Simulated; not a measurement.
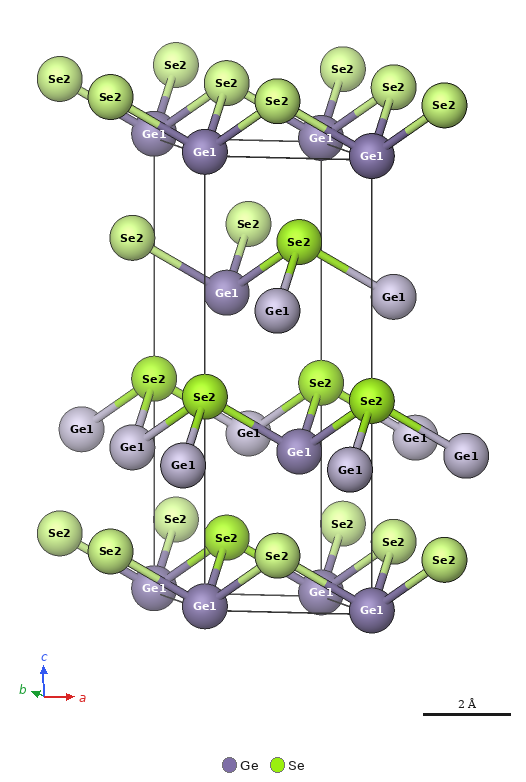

Fig. 1: The input geometry (ball-and-stick view of the cell 3 times as large as that of the calculation, set on its symmetry axes, seen slightly off an axis; neighbours outside the cell are drawn fainter; atoms are numbered from 1 in the order of the input).

# GeSe: geometry relaxation

System: GeSe (R3m, 2 atoms in the cell).
Method: DFT PBE+D3(BJ), scalar-relativistic, plane waves, PAW, no spin polarisation.

The structure was built on a prototype by a generator; it need not be a known phase. Figures and captions count atoms from 1; the log counts them from 0 in places.

Output
```
Engine: dft, aarch64-unknown-linux-gnu
Pseudopotentials: kind: paw
Pseudopotential: Ge, paw, valence charge 14, recommended cutoff 420 eV (normal), Ge.paw
Pseudopotential: Se, paw, valence charge 16, recommended cutoff 420 eV (normal), Se.paw
Functional definition: PBE
  parameter kappa = 0.804
  parameter beta = 0.06672455060314922
  exchange = pbe_x(kappa = kappa, mu = beta*pi^2/3)
  correlation = pbe_c(beta = beta)
Crystal: 2 atoms, lattice volume = 48.146 Å³
Basis set: ecut = 420 eV, 941 PW (Γ), exchange–correlation on 60×60×60 points (8 copies of the dense FFT grid, shifted against one another)
Bands: 19, of which v1, the nominal top of the filled ones, is band 15 counted from 1 (14 counted from 0)
Symmetry: 6 space group operations
Space group: R3m (ITA 160), of the structure as read, at distance tolerance 3.6e-5 Å
k-points: 189 of 1728 (time reversal used)
Non-local potential: Ge, projectors of the file, l = 0: 2, l = 1: 2, l = 2: 3, l = 3: 1
Non-local potential: Se, projectors of the file, l = 0: 2, l = 1: 2, l = 2: 3, l = 3: 1
PAW form: soft (Blöchl's): semilocal exchange-correlation on the pseudo side does not see the compensation charge
PAW one-centre angular grid: Ge, 590 points (default); XC on 64 Gauss nodes
PAW one-centre angular grid: Se, 590 points (default); XC on 64 Gauss nodes
Initial density: superposition of atomic densities (neutral atoms: chi_scale 0, normalization atom), corrected by the library's trained network
Initial wavefunctions: pseudopotential atomic-orbital guess
Functional: x = pbe(κ = 0.804, μ = 0.2195149727645171), c = pbe(β = 0.06672455060314922)
SCF iter   1: F=—  HF=-9765.213790 eV  |F-HF|=—  |Δ(HF+E_count)|=         —  Δρ=1.55e-3  dr2=1.64e-3  ethr=1.77e-3  ⟨swp⟩=6.0  Hψ=16270  notcnv=0
preconditioner: auto → none  [insulator: Δε(μ)=0.450 eV  Ē_g=9.912 eV  σ=0.020 eV  W_gap=1.00  n_scr=14 (ndim 8)  ℏωp=16.9 eV  f_vac=0.019  D(μ)=0.00/eV (n_scr^D=0)  ε∞_Penn≈3.9]
SCF iter   2: F=—  HF=-9765.213446 eV  |F-HF|=—  |Δ(HF+E_count)|=   3.44e-4  Δρ=5.96e-4  dr2=1.27e-4  ethr=5.47e-6  ⟨swp⟩=2.5  Hψ=8596  notcnv=0
SCF iter   3: F=—  HF=-9765.213495 eV  |F-HF|=—  |Δ(HF+E_count)|=   4.90e-5  Δρ=3.08e-4  dr2=2.79e-5  ethr=4.24e-7  ⟨swp⟩=2.1  Hψ=6353  notcnv=0
SCF iter   4: F=—  HF=-9765.213533 eV  |F-HF|=—  |Δ(HF+E_count)|=   3.77e-5  Δρ=1.27e-4  dr2=9.42e-6  ethr=9.29e-8  ⟨swp⟩=2.0  Hψ=4546  notcnv=0
SCF iter   5: F=—  HF=-9765.213536 eV  |F-HF|=—  |Δ(HF+E_count)|=   2.93e-6  Δρ=2.80e-5  dr2=2.59e-7  ethr=3.14e-8  ⟨swp⟩=3.0  Hψ=6425  notcnv=0
SCF iter   6: F=-9765.213536 eV  HF=-9765.213536 eV  |F-HF|=1.10e-8  |Δ(HF+E_count)|=   4.20e-7  Δρ=4.90e-6  dr2=6.04e-9  ethr=3.33e-10  ⟨swp⟩=9.0  Hψ=27174  notcnv=0
WARN: dispersion: an atom stands within reach of a switch of its C6 between two reference coordination numbers of its element: through that C6 alone, e_disp changes by 0.025 eV or more while the distances to its neighbours run over a stretch of 0.05 Å that contains this geometry (sites counted from 0 in the run's list of atoms or, in a supercell that it derives, in that cell's: here a list of 2) — site 0 (Ge): coordination number 3.312 (about 3.03 to 3.60 with every neighbour 0.05 Å farther or nearer), switch near 3.408 between the references 2.919 (weight 0.68) and 3.897 (weight 0.32), e_disp changing by some 0.04 eV. This is how the published method behaves, and the energy and the forces stay consistent. Where you compare this geometry's total energy with another's, compare their components.e_disp too, and, where the geometries are yours to choose, keep both on one side of the switch, which a site's coordination number tells: a relaxation that ends in reach of it can search the other side under relax.adjacent_minimum: search, except where no move that the cell, the constraints and the symmetry allow carries the atom there
SCF 1 converged in 6 iterations: F = -9765.213536 eV  dr2 = 6.04e-9
  Residual-converged pass: ⟨swp⟩=1.0  Hψ=4353  notcnv=0  max |occ|·‖R‖ = 7.1e-9 eV (tolerance 1.0e-8 eV)  dr2=6.04e-9  dr2_onsite=4.28e-9  max |Δocc| = 3.0e-66
  greatest PAW one-centre occupation: 1.000 electrons in one spin orbital (limit 2), on the Se atom at site 1 (counted from 0), in its partial waves of l = 2
relax step   1: F+E_penalty+E_count = -9765.21353597 eV  Δ(F+E_penalty+E_count) = +0.000e0 eV  max|allowed force component| = 1.626e-3 eV/Å  Δτ_max = 0.0000 Å  P = +0.030 GPa  Ω = 48.146 Å³  (6 SCF iters, dr2 threshold 1.00e-7 eV, accepted)
Initial density: handed on by an earlier stage of this run
Initial wavefunctions: pseudopotential atomic-orbital guess (no wavefunctions were taken with the density)
iter 1 solved again at ethr=6.48e-8 eV; its pass at ethr=3.10e-3 eV (dr2=1.94e-5 eV) is discarded
SCF iter   1: F=—  HF=-9765.213535 eV  |F-HF|=—  |Δ(HF+E_count)|=         —  Δρ=4.97e-6  dr2=6.10e-9  ethr=6.48e-8  ⟨swp⟩=2.8  Hψ=26492  notcnv=0
preconditioner: auto → none  [insulator: Δε(μ)=0.455 eV  Ē_g=9.912 eV  σ=0.020 eV  W_gap=1.00  n_scr=14 (ndim 8)  ℏωp=16.9 eV  f_vac=0.020  D(μ)=0.00/eV (n_scr^D=0)  ε∞_Penn≈3.9]
SCF iter   2: F=—  HF=-9765.213536 eV  |F-HF|=—  |Δ(HF+E_count)|=   1.45e-6  Δρ=2.47e-6  dr2=1.75e-9  ethr=2.03e-11  ⟨swp⟩=2.4  Hψ=6400  notcnv=0
SCF iter   3: F=—  HF=-9765.213536 eV  |F-HF|=—  |Δ(HF+E_count)|=   4.21e-9  Δρ=1.07e-6  dr2=4.91e-10  ethr=5.83e-12  ⟨swp⟩=2.0  Hψ=4536  notcnv=0
SCF iter   4: F=—  HF=-9765.213536 eV  |F-HF|=—  |Δ(HF+E_count)|=  5.07e-10  Δρ=2.07e-7  dr2=2.42e-11  ethr=1.64e-12  ⟨swp⟩=3.0  Hψ=5503  notcnv=0
SCF iter   5: F=-9765.213536 eV  HF=-9765.213536 eV  |F-HF|=7.28e-12  |Δ(HF+E_count)|=  2.18e-11  Δρ=4.85e-8  dr2=1.08e-12  ethr=1.00e-12  ⟨swp⟩=5.0  Hψ=15679  notcnv=0
WARN: dispersion: an atom stands within reach of a switch of its C6 between two reference coordination numbers of its element: through that C6 alone, e_disp changes by 0.025 eV or more while the distances to its neighbours run over a stretch of 0.05 Å that contains this geometry (sites counted from 0 in the run's list of atoms or, in a supercell that it derives, in that cell's: here a list of 2) — site 0 (Ge): coordination number 3.312 (about 3.03 to 3.60 with every neighbour 0.05 Å farther or nearer), switch near 3.408 between the references 2.919 (weight 0.68) and 3.897 (weight 0.32), e_disp changing by some 0.04 eV. This is how the published method behaves, and the energy and the forces stay consistent. Where you compare this geometry's total energy with another's, compare their components.e_disp too, and, where the geometries are yours to choose, keep both on one side of the switch, which a site's coordination number tells: a relaxation that ends in reach of it can search the other side under relax.adjacent_minimum: search, except where no move that the cell, the constraints and the symmetry allow carries the atom there
SCF 2 converged in 5 iterations: F = -9765.213536 eV  dr2 = 1.08e-12
relax step   2: F+E_penalty+E_count = -9765.21353597 eV  Δ(F+E_penalty+E_count) = -3.567e-9 eV  max|allowed force component| = 1.612e-3 eV/Å  Δτ_max = 0.0000 Å  P = +0.030 GPa  Ω = 48.146 Å³  stress off target by 4.90e-2 GPa  SCF on the basis re-selected at this cell (its energy is not comparable with the rows above)  (5 SCF iters)
```

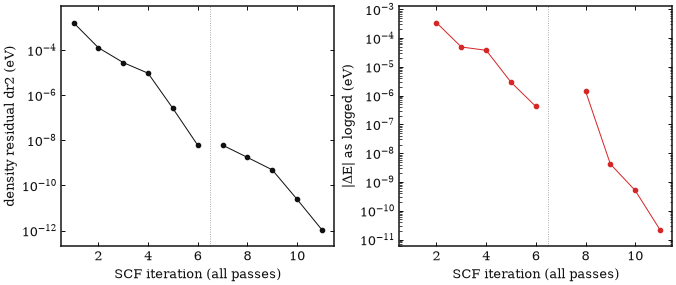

Fig. 2: Convergence of the self-consistent field: density residual dr2 and size of the energy change against the SCF iteration. The dotted lines part the SCF passes of the relaxation: geometry steps, rejected trials and re-solves on a re-selected basis. The passes take 6 and 5 iterations.

```
basis re-selected at this cell: Δ(F+E_penalty+E_count) = -3.567e-9 eV, ΔP = -0.000 GPa vs the last step (what re-selecting the basis moved, of the pressure what is left beyond the Pulay correction that the steps carried, after the strain that the cell walked since its last selection, with what the two solves' SCF thresholds leave and, on support functions, any second-order correction that the steps lacked; it is no measure of the basis error at this ecutwfc). This SCF's stress stands 4.90e-2 GPa from its target on what of the cell is left free (relax.cell.stress_tol is 5.00e-2 GPa) and its largest allowed force component is 1.61e-3 eV/Å (relax.f_tol is 5.00e-3 eV/Å): within both
SCF converged after 5 iterations
Free energy (F): -9765.213536 eV
Harris-Foulkes:  -9765.213536 eV  (|F-HF|=7.28e-12)
Internal energy: -9765.213536 eV  (E = F + TS)
E sigma→0 (E₀):  -9765.213536 eV
Fermi energy:    8.456740 eV
--- Per-component energies (eV) ---
  E_band       = -535.948031
  E_kinetic    = 226.656416
  E_local      = -4742.168429  (includes V_loc(G=0)·N_el)
  E_nonlocal   = -182.007759
  E_hartree    = 2203.538174
  E_xc         = -179.101768
  E_vxc        = -161.610013  (∫ρ·V_xc dr)
  E_paw        = -3925.663640  (= ΣΔE_a)
  E_vpaw       = -83.894353  (= ΣTr[D̂ρ^β])
  E_aug_tail   = -0.000249  (compensation charges beyond the density's cutoff)
  E_ewald      = -3165.776126
  E_disp       = -0.690156  (pairwise vdW)
  E_smearing   = -0.000000  (= −TS)
  E_closure    = -0.000000  (closes the sum)
  Σ components = -9765.213536   (vs F -9765.213536, Δ=0.00e0)
--- Forces (eV/Å), atoms counted from 1 ---
  atom   1  Ge    -0.00000000     0.00000000     0.00161193
  atom   2  Se     0.00000000    -0.00000000    -0.00161174
  max |Σ_I F_I| component: 1.90e-7 eV/Å
--- Stress (GPa, compression-positive) ---
        0.021010       0.000000      -0.000000
        0.000000       0.021010       0.000000
       -0.000000       0.000000       0.048972
  P = ⅓ Tr σ = 0.0303 GPa (0.303 kbar)
--- Band table (eV; the first three rows and the last of 189) ---
  k-point 0: bands = ["-39.5136", "-39.5136", "-39.5010", "-39.5010", "-39.4960", "-16.5151", "-16.5151", "-16.5015", "-16.5015", "-16.4982", "-6.0563", "2.7497", "6.1423", "6.3275", "6.3275", "11.1602", "12.0236", "12.0236", "15.3316"]
  k-point 1: bands = ["-39.5136", "-39.5136", "-39.5010", "-39.5010", "-39.4960", "-16.5153", "-16.5148", "-16.5016", "-16.5016", "-16.4979", "-5.9929", "2.4886", "6.0765", "6.2966", "6.5166", "11.0883", "11.8229", "11.8734", "14.9083"]
  k-point 2: bands = ["-39.5136", "-39.5135", "-39.5010", "-39.5010", "-39.4960", "-16.5157", "-16.5139", "-16.5019", "-16.5018", "-16.4972", "-5.8086", "1.8398", "6.0057", "6.2172", "6.8689", "10.7123", "11.3932", "11.4668", "14.5671"]
  k-point 188: bands = ["-39.5136", "-39.5136", "-39.5009", "-39.5009", "-39.4960", "-16.5164", "-16.5164", "-16.4995", "-16.4995", "-16.4972", "-5.1595", "-0.3351", "6.4620", "6.4620", "7.8876", "9.8135", "9.8759", "9.8759", "16.7666"]
--- Relaxed structure (1 steps of the walk, 1 accepted, 1 SCFs on fresh bases) ---
  F+E_penalty+E_count = -9765.21353597 eV   max|allowed force component| = 1.612e-3 eV/Å   (the final SCF, on the basis selected at the relaxed cell)
  cell:  # Å, volume = 48.1464 Å³
    - [1.9834914601868996, 1.1451693284908968, 3.5327450416945974]
    - [-1.9834914601868996, 1.1451693284908968, 3.5327450416945974]
    - [0.0, -2.2903386569317936, 3.5327450417108053]
  atoms:
    - { symbol: Ge, position: [0.0089508428, 0.0089508428, 0.0089508428] }
    - { symbol: Se, position: [0.47004915719999996, 0.47004915719999996, 0.47004915719999996] }
```

Trajectory as extended XYZ (Å, eV, eV/Å), 2 frames, from step=1 to step=2
```
2
Lattice="1.9835 1.1452 3.5327 -1.9835 1.1452 3.5327 0.0000 -2.2903 3.5327" Properties=species:S:1:pos:R:3:forces:R:3 step=1 energy=-9765.21354 pressure_GPa=0.03
Ge    0.0000    0.0000    0.0949    0.0000   0.0000   0.0016
Se    0.0000    0.0000    4.9817    0.0000   0.0000  -0.0016
2
Lattice="1.9835 1.1452 3.5327 -1.9835 1.1452 3.5327 0.0000 -2.2903 3.5327" Properties=species:S:1:pos:R:3:forces:R:3 step=2 energy=-9765.21354 pressure_GPa=0.03
Ge    0.0000    0.0000    0.0949    0.0000   0.0000   0.0016
Se    0.0000    0.0000    4.9817    0.0000   0.0000  -0.0016
```

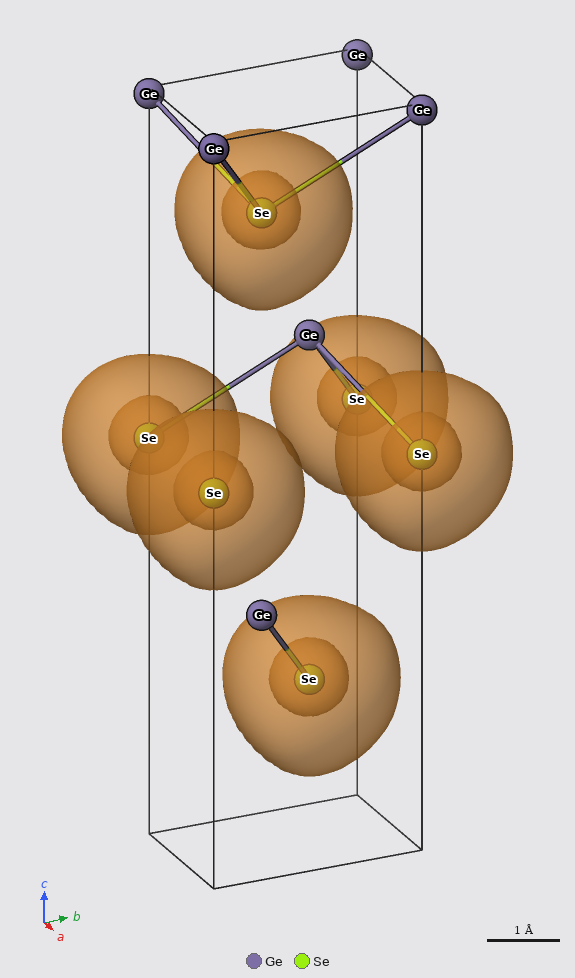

Fig. 3: Isosurface of the ELF at 0.65 (orange), seen slightly off an axis. Only the valence region is drawn (cores and ρ < 0.01 e/Å³ removed). Sticks mark near contacts. The outline is the cell set on symmetry axes. Profiles from the grid: Ge–Se (2.66 Å): the ELF is about 0.60 at the midpoint. In a PAW calculation such maps are meaningful between the atoms, not at the nuclei.

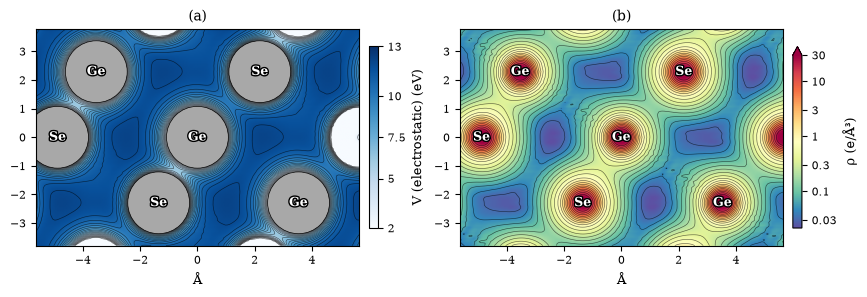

Fig. 4: (a) electrostatic potential energy of an electron; (b) valence charge density (pseudo) on the (110) plane of the conventional cell. Grey discs, where drawn, cover atomic cores. The section cuts through Ge and Se sites. Ge–Se (2.66 Å): the density is about 0.38 e/Å³ at the midpoint. Away from the nuclei the density in this plane falls to 0.02 e/Å³ at its lowest. Outside the cores the potential energy rises away from the atoms and is highest about 2.4 Å from the nearest atoms; outside the discs it spans about 10 eV, and its zero is arbitrary.

The run was set up as follows.

The input
```yaml
crystal:
  lattice:
    - [1.9834914602, 1.1451693285, 3.5327450417]
    - [-1.9834914602, 1.1451693285, 3.5327450417]
    - [0.0, -2.2903386569, 3.5327450417]
  atoms:
    - { symbol: Ge, position: [0.0089508428, 0.0089508428, 0.0089508428] }
    - { symbol: Se, position: [0.4700491572, 0.4700491572, 0.4700491572] }
basis:
  ecutwfc: 420
kpoints:
  mp_grid: { grid: [12, 12, 12] }
hamiltonian:
  xc: pbe
  dispersion: d3bj
scf:
  occupations: { method: gaussian, width: 0.02 }
output:
  forces: true
  stress: true
  eigenvalues: true
  write_density: true
  write_potential: true
  elf: true
  volumetric_format: npy
relax:
  adjacent_minimum: "off"
  f_tol: 0.005
  max_steps: 80
  cell: { stress_tol: 0.05 }
```

Command:
```bash
dft run input.yaml --threads 1 --pin off --max-ram 2560MiB --backend cpu --events-out ev --progress --plain --runs-dir out
```

Key numbers

```tsv
quantity	value
outcome	converged
space group (tolerance 0.01 Å)	R3m (160)
electrons treated	30
free energy	−9765.2135 eV
Fermi energy	8.457 eV
gap on the k-point mesh	0.45 eV
pressure	0.03 GPa
final volume	48.15 Å³
largest force (length of the vector) at the end	0.002 eV/Å
final cell	a = 4.210 Å, b = 4.210 Å, c = 4.210 Å, α = 56.21°, β = 56.21°, γ = 56.21°
hardware	1 thread of Arm Neoverse N1, 98 GiB of memory available, shared host
wall time	71 s
peak memory	0.48 GiB
```
